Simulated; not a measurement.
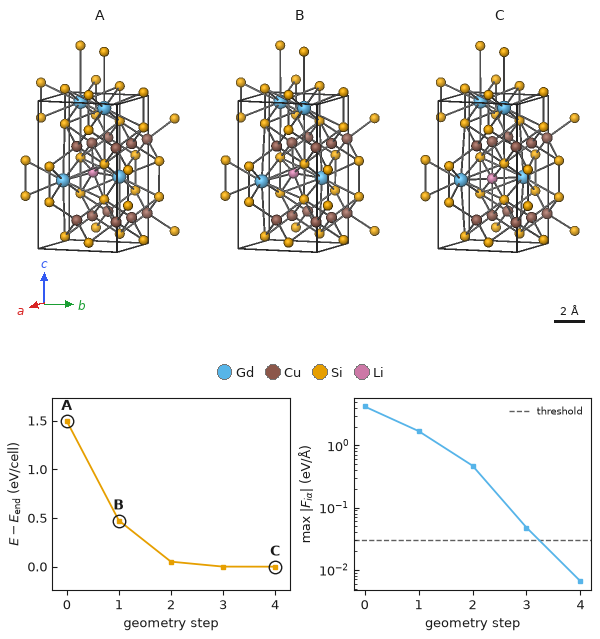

Frames of a relaxation of a defect cell of composition LiGd4Cu8Si8, marked on the history of the run. Style: ball-and-stick. Shown: the cell of the calculation (origin shifted), slightly off an axis.

Atoms near the defect were shaken at random by about 0.05 Å in each direction, so part of the fall in energy undoes that.

Level of theory: DFT PBE, scalar-relativistic, plane waves, PAW.

Input
```yaml
crystal:
  lattice:
    - [-4.0127242048, -4.0127242048, 0.0]
    - [4.0127242048, -4.0127242048, 0.0]
    - [0.0, 0.0, 9.9665462662]
  atoms:
    - { symbol: Gd, position: [0.4969580191, 0.4927909361, 0.0052894724], spin: 7.65 }
    - { symbol: Gd, position: [0.5, 0.0, 0.5], spin: 7.65 }
    - { symbol: Gd, position: [1.0023730873, -0.0218011217, -0.0015554175], spin: 7.65 }
    - { symbol: Gd, position: [1.0, 0.5, 0.5], spin: 7.65 }
    - { symbol: Cu, position: [0.25, 0.25, 0.25] }
    - { symbol: Cu, position: [0.25, 0.75, 0.75] }
    - { symbol: Cu, position: [0.75, 0.75, 0.25] }
    - { symbol: Cu, position: [0.75, 0.25, 0.75] }
    - { symbol: Cu, position: [0.25, 0.75, 0.25] }
    - { symbol: Cu, position: [0.25, 0.25, 0.75] }
    - { symbol: Cu, position: [0.7662236336, 0.2504939693, 0.2435788004] }
    - { symbol: Cu, position: [0.75, 0.75, 0.75] }
    - { symbol: Si, position: [0.0, 0.5, 0.8812723615] }
    - { symbol: Si, position: [0.0, 0.0, 0.3812723615] }
    - { symbol: Si, position: [0.5, 0.0, 0.8812723615] }
    - { symbol: Si, position: [0.5, 0.5, 0.3812723615] }
    - { symbol: Si, position: [0.0023029179, 0.502189125, 0.121962275] }
    - { symbol: Si, position: [0.0, 0.0, 0.6187276385] }
    - { symbol: Si, position: [0.5022633449, 0.0026885499, 0.1231555287] }
    - { symbol: Si, position: [0.5, 0.5, 0.6187276385] }
    - { symbol: Li, position: [0.7507906611, 0.2616110842, 0.0457935297] }
basis:
  ecutwfc: 420
  xc_grid: 2
kpoints:
  mp_grid: { grid: [4, 4, 2], shift: [0.5, 0.5, 0.5] }
hamiltonian:
  xc: pbe
scf:
  occupations: { method: gaussian, width: 0.05 }
  lower_state_search: "off"
output:
  forces: true
  stress: false
  eigenvalues: true
  populations: true
  hubbard: { sites: [{ species: Gd, l: f }] }
  write_density: true
  write_potential: true
  elf: true
  volumetric_format: npy
magnetization:
  spin_polarized: true
relax:
  adjacent_minimum: "off"
  f_tol: 0.03
  max_steps: 40
```

Run as
```bash
dft run input.yaml --threads 8 --pin off --max-ram 14336MiB --backend cpu --events-out ev --progress --plain --runs-dir out
```

Q: What happens along the run?

A: The energy falls by 1.497 eV per cell of the calculation in 4 geometry steps. The largest force component goes from 4.2 to 0.0066 eV/Å. Li21 moves most: 0.44 Å along [0 −1 −3]. Largest moves by element: Li 0.44 Å, Gd 0.30 Å, Cu 0.12 Å, Si 0.04 Å. The cell stays as it was. Among the contacts that change: Cu11–Li21 1.974 → 2.490 Å, Gd1–Gd3 3.933 → 3.450 Å, Cu8–Li21 2.949 → 2.492 Å, Gd1–Li21 1.990 → 2.288 Å. Among the angles between lasting bonds that change: Si14–Cu11–Li21 128.3° → 123.3°, Si14–Cu11–Si17 110.5° → 106.9°, Si16–Cu11–Si19 103.5° → 106.9°. From step 0 to 1: Gd1 moves most (0.20 Å), energy −1.022 eV per cell of the calculation. From step 1 to 4: Li21 moves most (0.38 Å), energy −0.474 eV per cell of the calculation.

```csv
step,"E − E(0), meV/atom","largest force component, eV/Å"
0,0.00,4.2336
1,-48.67,1.7045
2,-68.81,0.4731
3,-71.23,0.0479
4,-71.26,0.0066
```

Limits of the set-up: the periodic images lie only 5.7 Å apart, so the values are limited by the cell's size.

Run time: the PBE relaxation behind this (21 atoms in its input) took 6.2 min on 8 threads of Arm Neoverse V2, with a peak memory of 3 GiB. The host was shared, and the program was a development build.
